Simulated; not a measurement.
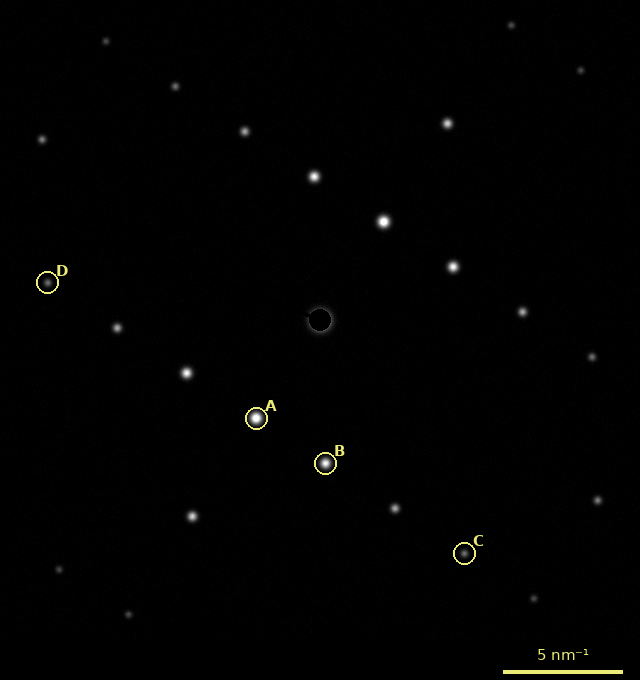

Computed electron diffraction pattern, 80 kV, single scattering only, B = 1 Å². The zone axis points towards the electron source and the pattern is seen from the source side.

Crystal: Be, space group Pm-3n (No. 223), a = 4.048 Å. Structure: the geometry relaxed with the program, DFT, RPBE, plane waves (420 eV) with PAW, scalar-relativistic; the starting structure was generated, so it need not be a known form of this composition.

```cif
data_structure
_symmetry_space_group_name_H-M 'Pm-3n'
_symmetry_Int_Tables_number 223
_cell_length_a 4.0480
_cell_length_b 4.0480
_cell_length_c 4.0480
_cell_angle_alpha 90.000
_cell_angle_beta 90.000
_cell_angle_gamma 90.000
_cell_volume 66.33
loop_
_atom_site_label
_atom_site_type_symbol
_atom_site_symmetry_multiplicity
_atom_site_Wyckoff_symbol
_atom_site_fract_x
_atom_site_fract_y
_atom_site_fract_z
_atom_site_occupancy
Be1 Be 2 a 0.00000 0.00000 0.00000 1
Be2 Be 6 c 0.25000 0.00000 0.50000 1
```

Spot A is indexed 0 0 -2 and spot B -1 1 -2.

Question: Index the other marked spots.

Answer: C = −2A + 3B = -3 3 -2 (d = 0.863 Å). D = 4A − 3B = 3 -3 -2 (d = 0.863 Å).

Question: Give [uvw].

Answer: The cross product of A and B is parallel to [110]; every spot obeys hu + kv + lw = 0.

Question: What are the spacings of A and B and the angle between them?

Answer: d(A) = 2.024 Å, d(B) = 1.653 Å, and the angle is 35.3°.

Cost: the RPBE relaxation behind this (8 atoms in its input) needed 1.6 s (wall time) on 4 threads of Arm Neoverse V1, with a peak memory of 0.34 GiB. Command: `dft run input.yaml --threads 4 --pin off --max-ram 8192MiB --backend cpu --events-out ev --progress --plain --runs-dir out`. The host was shared with other jobs. The program was a development build.
